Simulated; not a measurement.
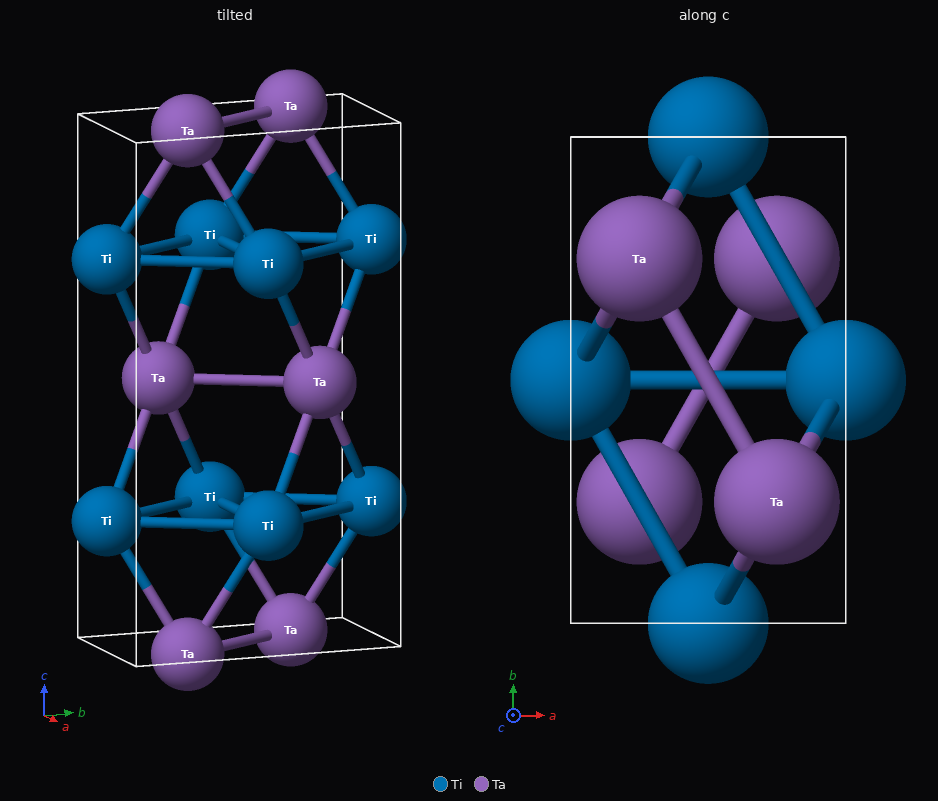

Crystal structure, ball-and-stick style, seen slightly off an axis and along the c axis. The lines enclose the conventional unit cell; boundary atoms appear with their images. Cell: a = 2.89 Å, b = 5.12 Å, c = 9.62 Å, α = 90.00°, β = 90.00°, γ = 90.00°.

Starting structure: a structure type filled with these elements by a generator (whether the compound takes this form wasn't checked). Earlier steps of the study, as a rule a relaxation of our own, may have changed the cell and positions, so they can lie some per cent off the listed ones. An electronic-structure calculation with the program was run on it.

Q: Give a description of the structure.

A: The structure is one of TaTi. It is base-centred orthorhombic, space group Cccm (No. 66). Content of the cell: 4 Ta, 4 Ti (Z = 4). Ti is linked to six Ti and four Ta (about 2.9 Å to Ti, 2.8 Å to Ta). Ta bonds to six Ta and four Ti (about 2.9 Å to Ta, 2.8 Å to Ti). Not all metal-metal contacts are counted. The bonds build a three-dimensional framework.

The calculation used an electronic-structure code, DFT PBE, scalar-relativistic, plane waves, PAW, with an energy cutoff of 420 eV, k-points about 0.14 Å⁻¹ apart, Gaussian smearing of 0.1 eV, no spin polarisation.

Q: What does the calculation say: metal or gapped?

A: A metal: bands cross the Fermi level.

Q: What are the atomic charges by Bader's partition?

A: Ta -0.62 e; Ti +0.62 e.

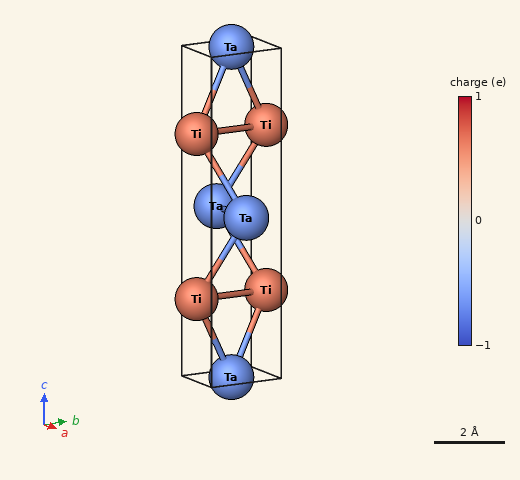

The atoms coloured by those charges. The run's cell of 4 atoms is drawn in a reduced setting, so axes and origin can differ from the first picture.

Q: Does the calculation find this structure at rest?

A: Yes. All forces vanish to within 0.01 eV/Å. The pressure is 0.0 GPa, close to zero.

The PBE single point behind this (4 atoms in its input) took 2.6 min (wall time) on one thread of Arm Neoverse V2, with a peak memory of 1.2 GiB. The command was `dft run input.yaml --threads 1 --pin off --max-ram 3072MiB --backend cpu --events-out ev --progress --plain --runs-dir out`. The host was shared with other jobs. The program was a development build.
